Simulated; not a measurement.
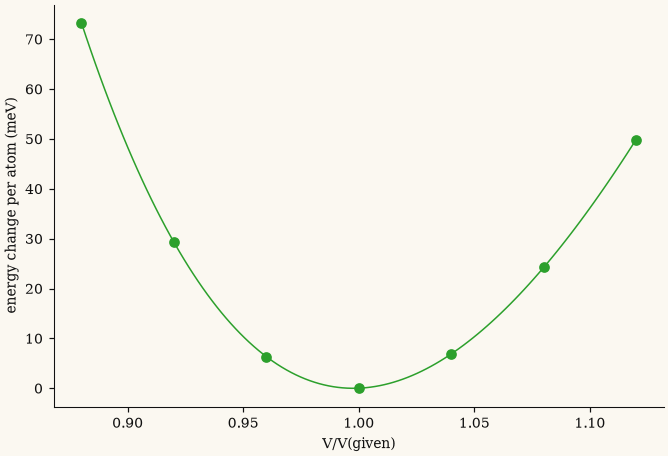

The plot gives the computed energy change per atom against V/V(given).

Computed with an electronic-structure code: plane-wave DFT, scalar-relativistic PAW made under PBE with cores redone for the functional, no dispersion; the given relaxed cell is scaled uniformly, energy at zero smearing counts from the unscaled cell, pressure at the given Fermi-Dirac smearing is positive in compression. Level: BLYP, no spin polarisation.

Q: For which of these solids was it computed?
A. Mn, Im-3m (No. 229), 11.2 Å³/atom
B. Cd, Im-3m (No. 229), 28.5 Å³/atom
C. Sr, Fd-3m (No. 227), 128.2 Å³/atom
D. Te, P6_3/mmc (No. 194), 36.1 Å³/atom

A: D, Te: energy change per atom from 0.00 meV to 73.27 meV, V0 35.99 Å³/atom, B0 36.9 GPa. The others give: Mn, energy change per atom from 0 meV to 151 meV, V0 11.18 Å³/atom, B0 250 GPa; Cd, energy change per atom from 0.00 meV to 18.73 meV, V0 28.77 Å³/atom, B0 8.59 GPa; Sr, energy change per atom from −1.18 meV to 23.89 meV, V0 133 Å³/atom, B0 2.04 GPa.

For Mn, limits of the calculation: held non-magnetic: a magnetic state may lie lower.

Time and hardware: 28 timed runs behind this (BLYP equation of state) took 0.84 to 7.4 s of wall time each (median 1.6 s), on 2 threads of Arm Neoverse V1 or Arm Neoverse V2 (where recorded). Some hosts were shared with other jobs. The program was a development build.
